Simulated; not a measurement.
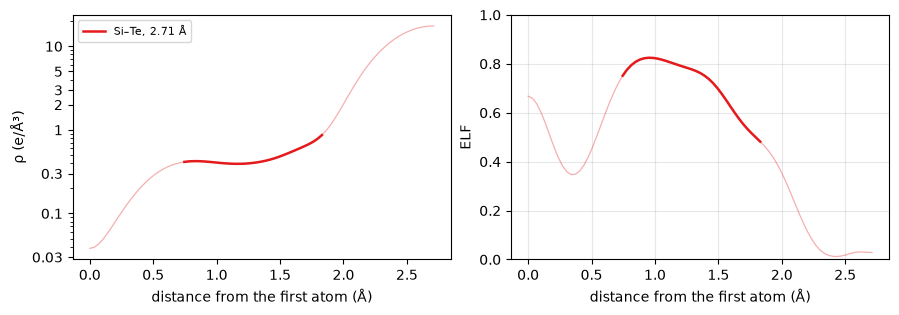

Figure 1: SiTe2. Valence pseudo-density and electron localisation function along straight lines between neighbouring atoms. Thin, pale parts lie inside the atomic spheres.

Space group R-3m; a structure generated by program, which may or may not match a known phase.

These are results of DFT PBEsol, scalar-relativistic, plane waves, PAW, not measurements.

In a PAW calculation such maps are meaningful between the atoms, not at the nuclei.

```xyz
9
Lattice="3.7484 0.0000 0.0000 -1.8742 3.2462 0.0000 0.0000 0.0000 19.4869" Properties=species:S:1:pos:R:3 pbc="T T T"
Si    0.0000    2.1641    3.2479
Si    0.0000    0.0000    9.7434
Si    1.8742    1.0821   16.2390
Te    0.0000    0.0000    4.8815
Te    1.8742    1.0821   11.3770
Te    0.0000    2.1641   17.8728
Te    1.8742    1.0821    1.6141
Te    0.0000    2.1641    8.1099
Te    0.0000    0.0000   14.6054
```

Q: What can be read from the curves?

A: Si–Te (2.71 Å): the density is about 0.42 e/Å³ at the midpoint; the ELF peaks at about 0.80 between the atoms.

Timing: the PBEsol single point behind this (3 atoms in its input) took 13 s of wall time on 4 threads of Intel Xeon 6975P-C (Granite Rapids), with a peak memory of 0.74 GiB. The host was shared, so the time is rough. The program was a development build.
